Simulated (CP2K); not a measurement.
**TePt: density, localisation and related maps**

The calculation's input:

```
&GLOBAL
  PROJECT tept_scf
  RUN_TYPE ENERGY_FORCE
  PRINT_LEVEL LOW
&END GLOBAL
&FORCE_EVAL
  METHOD QS
  STRESS_TENSOR ANALYTICAL
  &DFT
    BASIS_SET_FILE_NAME BASIS_MOLOPT_UZH
    POTENTIAL_FILE_NAME POTENTIAL_UZH
    &MGRID
      CUTOFF 675
      REL_CUTOFF 60
      NGRIDS 5
    &END MGRID
    &QS
      METHOD GPW
      EPS_DEFAULT 1.0E-9
    &END QS
    &KPOINTS
      SCHEME MONKHORST-PACK 8 8 8
      GAMMA_CENTERED T
      SYMMETRY T
      SYMMETRY_BACKEND SPGLIB
    &END KPOINTS
    &SCF
      SCF_GUESS ATOMIC
      EPS_SCF 1.0E-6
      MAX_SCF 100
      ADDED_MOS 13
      CHOLESKY OFF
      EPS_EIGVAL 1.0E-7
      &DIAGONALIZATION ON
        ALGORITHM STANDARD
      &END DIAGONALIZATION
      &MIXING ON
        METHOD BROYDEN_MIXING
        ALPHA 0.4
        BETA 1.5
        NBUFFER 8
      &END MIXING
      &SMEAR ON
        METHOD FERMI_DIRAC
        ELECTRONIC_TEMPERATURE [K] 580.226
      &END SMEAR
    &END SCF
    &XC
      &XC_FUNCTIONAL
        &MGGA_X_SCAN
        &END MGGA_X_SCAN
        &MGGA_C_SCAN
        &END MGGA_C_SCAN
      &END XC_FUNCTIONAL
    &END XC
    &PRINT
      &KPOINTS ON
      &END KPOINTS
      &MULLIKEN ON
      &END MULLIKEN
      &MO ON
        ENERGIES T
        OCCUPATION_NUMBERS T
        &EACH
          QS_SCF 0
        &END EACH
        ADD_LAST NUMERIC
      &END MO
      &E_DENSITY_CUBE ON
        STRIDE 2
      &END E_DENSITY_CUBE
      &V_HARTREE_CUBE ON
        STRIDE 2
      &END V_HARTREE_CUBE
      &ELF_CUBE ON
        STRIDE 2
      &END ELF_CUBE
    &END PRINT
  &END DFT
  &SUBSYS
    &CELL
      A 3.5591902800 0.0000000000 0.0000000000
      B 0.0000000000 3.5591902800 0.0000000000
      C 0.0000000000 0.0000000000 3.5591902800
      PERIODIC XYZ
    &END CELL
    &COORD
      SCALED
      Pt  0.0000000000 0.0000000000 0.0000000000
      Te  0.5000000000 0.5000000000 0.5000000000
    &END COORD
    &KIND Pt
      BASIS_SET TZVP-MOLOPT-PBE-GTH-q18
      POTENTIAL GTH-PBE-q18
    &END KIND
    &KIND Te
      BASIS_SET TZVP-MOLOPT-PBE-GTH-q6
      POTENTIAL GTH-PBE-q6
    &END KIND
    &PRINT
      &ATOMIC_COORDINATES ON
      &END ATOMIC_COORDINATES
      &CELL ON
      &END CELL
    &END PRINT
  &END SUBSYS
  &PRINT
    &FORCES ON
    &END FORCES
    &STRESS_TENSOR ON
    &END STRESS_TENSOR
  &END PRINT
&END FORCE_EVAL
```

Command:

```sh
OMP_NUM_THREADS=1 cp2k.psmp -i tept_scf.inp -o tept_scf.out
```

Below, planes, directions and counts refer to the conventional cell (a = 3.56 Å, b = 3.56 Å, c = 3.56 Å, α = 90.00°, β = 90.00°, γ = 90.00°).

Space group Pm-3m; a generated structure, not necessarily the stable one; built by placing these elements on a known structure type; computed pressure about −11 GPa in this cell.

Level of theory: Kohn-Sham DFT of a periodic cell, SCAN, GTH-PBE with UZH-TZVP basis (CP2K 2026.2).

Core electrons are replaced by pseudopotentials, and the valence fields are smoothed inside the atomic spheres.

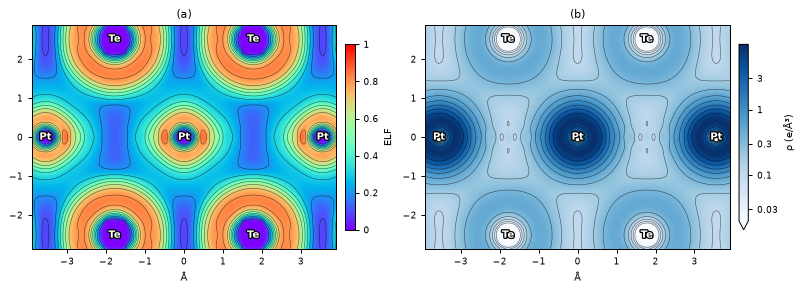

Figure 1. (a) ELF; (b) valence charge density (pseudo) on the (011) plane of the conventional cell.

Describe what can be read from this map.

The plane passes through Pt and Te nuclei. Te–Pt (3.08 Å): ρ is about 0.24 e/Å³ halfway; the ELF is about 0.35 at the midpoint. Between the atoms the lowest density in this plane is 0.1 e/Å³. The features right at Pt lie inside the core regions, where the map follows smoothed inner orbitals and isn't to be read closely.

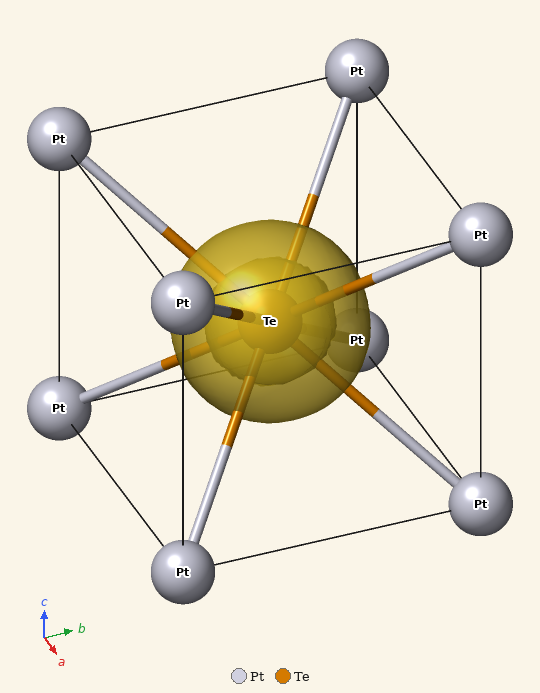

Figure 2. Isosurface of the ELF at 0.75 (yellow), seen at an oblique angle. Only the valence region is drawn (cores and ρ < 0.01 e/Å³ removed). Sticks mark near contacts.

What do the ELF domains correspond to?

At this value the surface marks out one region wrapped around Te (its valence shell), counted in one cell of 2 atoms. Regions shared between cells count once.

The SCAN single point behind this (2 atoms in its input) took 39 s on one thread of Arm Neoverse V2. The host was shared with other jobs.
